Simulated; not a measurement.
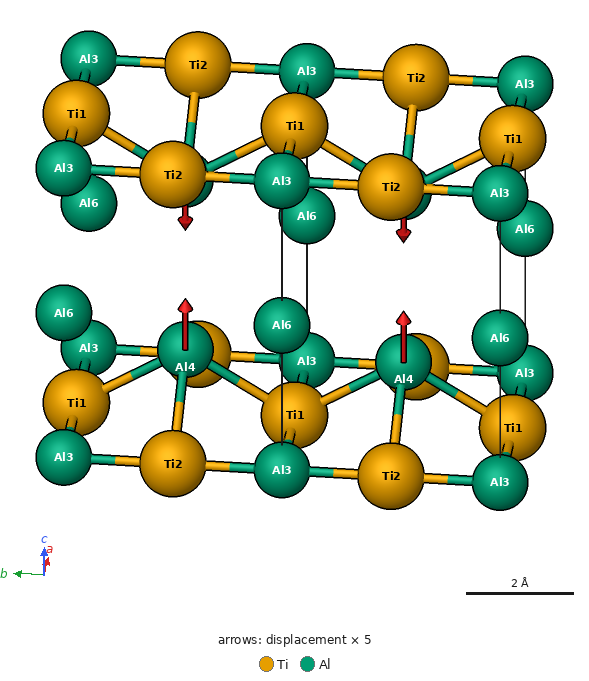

A relaxation of a crystal of TiAl2 (a generated structure, set up in P4/mmm) (coarse preliminary run). The starting structure is drawn; red arrows show the displacements (the part carried along by the change of the cell is left out), magnified 5 times.

The picture is a ball-and-stick view of the cell of the calculation, repeated 1 × 2 × 1 with one cell outlined, seen from a free direction.

The calculation used DFT PBE, scalar-relativistic, plane waves, PAW. Settings: plane-wave cutoff 420 eV; k-point mesh 4 × 4 × 4; occupations gaussian; smearing width 0.1 eV; no spin polarisation; cell and atoms relaxed; force threshold 0.04 eV/Å; at most 70 steps.

Which element moves most?

Aluminium: up to 0.23 Å, against 0.00 Å for titanium.

Describe the change and its energy.

The largest moves relative to the cell, 0.23 Å, are those of Al atoms. Ti stays in place. The drawn cell changes as follows: a = b 4.116 → 4.956 Å (+20.4 %), c 6.265 → 5.114 Å (−18.4 %); the volume changes by +18.4 %. Among the contacts that change: Al–Al 3.689 → 2.560 Å, Ti–Ti 2.910 → 3.504 Å, Al–Al 3.133 → 2.557 Å, Al–Ti 2.058 → 2.478 Å. New near contacts form, among them: Al–Al (3.13 → 2.56 Å). Among the angles between lasting bonds that change: Al–Ti–Al 115.9° → 125.5°, Ti–Al–Ti 115.9° → 125.5°, Ti–Al–Al 57.9° → 62.7°. The space group stays P4/mmm (No. 123). Over 9 accepted moves (11 points after the start) the energy falls by 1249 meV per atom. The largest force component goes from 4.3 to 0.0068 eV/Å. Pressure: 37.04 GPa at the start and −0.02 GPa at the end. At 2 points the geometry stayed and the basis and grid were re-selected for the new cell (energy shift of 23.8 meV per atom at most each time).

Limits of the set-up: the k-point mesh may be coarse for a cell with partly filled bands.

Timing: the PBE cell relaxation behind this (6 atoms in its input) took 42 s (wall time) on one thread of Arm Neoverse V1, with a peak memory of 0.4 GiB. The command was `dft run input.yaml --threads 1 --pin off --max-ram 2560MiB --backend cpu --events-out ev --progress --plain --runs-dir out`. The host was shared, and the program was a development build.
